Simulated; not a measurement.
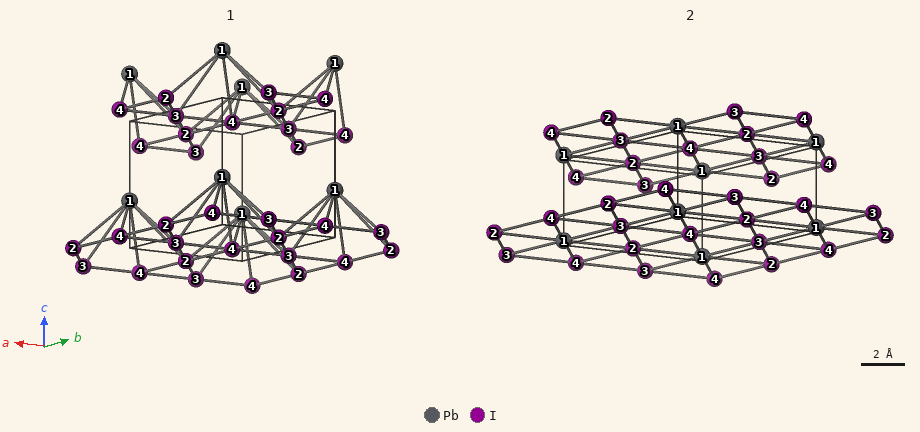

Two geometries of a crystal of PbI₃ (built on the random type) (coarse preliminary run), drawn at one scale. One is the start of a relaxation, the other its converged end. Style: ball-and-stick. Shown: the cell of the calculation, from a free direction.

Method: DFT PBE, scalar-relativistic, plane waves, PAW. Settings: plane-wave cutoff 420 eV; k-point mesh 6 × 6 × 4; occupations gaussian; smearing width 0.1 eV; no spin polarisation; cell and atoms relaxed; force threshold 0.04 eV/Å; at most 70 steps.

Which geometry has the lower energy?

Structure 2 is the relaxed one. Case: random cell with space group P6mm (No. 183). The largest move relative to the cell is that of Pb1, 1.34 Å along −c. By element the largest moves are Pb 1.34 Å, I 0.45 Å. The drawn cell changes as follows: a = b 5.622 → 6.916 Å (+23.0 %), c 6.235 → 4.202 Å (−32.6 %); the volume changes by +2.0 %. Some distances before and after: I2–I3 2.811 → 3.458 Å, Pb1–I2 3.856 → 3.458 Å. The space group, which depends on the tolerance, stays P6mm (No. 183). After 18 accepted moves (21 points after the start) the energy has fallen by 4.723 eV per cell of the calculation. Largest force component: 0.18 eV/Å at the start, 0.0017 eV/Å at the end. Pressure: 11.47 GPa at the start and −0.01 GPa at the end. At 3 points the geometry stayed and the basis and grid were re-selected for the new cell (energy shift of 0.120 eV per cell of the calculation at most each time). The run took 5.4 min on 1 thread of Arm Neoverse V1 (shared host), peak memory 0.44 GiB.

Limits of the set-up: an odd number of electrons was run without spin polarisation, which fails if the electron would localise.
